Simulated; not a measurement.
System: rocksalt CdS, space group Fm-3m, 2 atoms in the primitive cell; at the first point, cubic a = 5.453 Å, relaxed at zero pressure beforehand. The cell is squeezed uniformly and kept in this structure, whether or not it stays the stable one. r2SCAN, all-electron LAPW, no spin polarisation, no spin-orbit coupling, 14×14×14 k mesh, Fermi-Dirac smearing of 0.05 eV.

**How will the gap change from 0 GPa to 191 GPa?**

The gap falls from 0.76 eV at 0 GPa to 0.47 eV at 57 GPa and closes on the mesh between 57 GPa and 191 GPa.

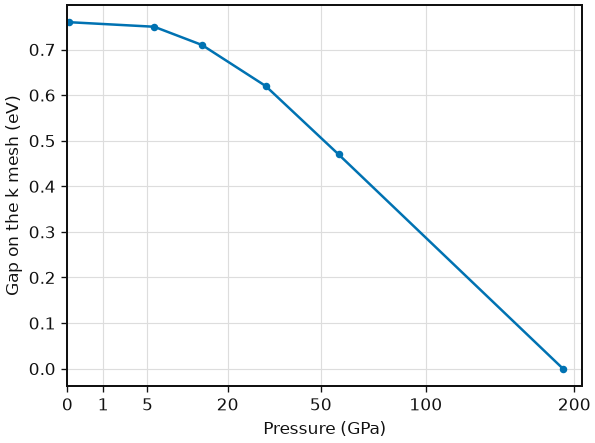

Smallest gap on the k mesh (the pressure axis goes as the square root).

| pressure | gap (eV) | V/V0 |
| --- | --- | --- |
| 0 GPa | 0.76 | 1.00 |
| 6 GPa | 0.75 | 0.94 |
| 14 GPa | 0.71 | 0.88 |
| 31 GPa | 0.62 | 0.80 |
| 57 GPa | 0.47 | 0.72 |
| 191 GPa | none | 0.55 |

The usual form of CdS is wurtzite or zincblende. LDA, GGA and most meta-GGA functionals understate gaps.

Run times: 6 timed runs behind this (inputs of 2 atoms) took 14 to 23 s of wall time each (median 16 s), on one thread of Intel Xeon Platinum 8488C (Sapphire Rapids). The hosts were shared with other jobs. The program was a development build.
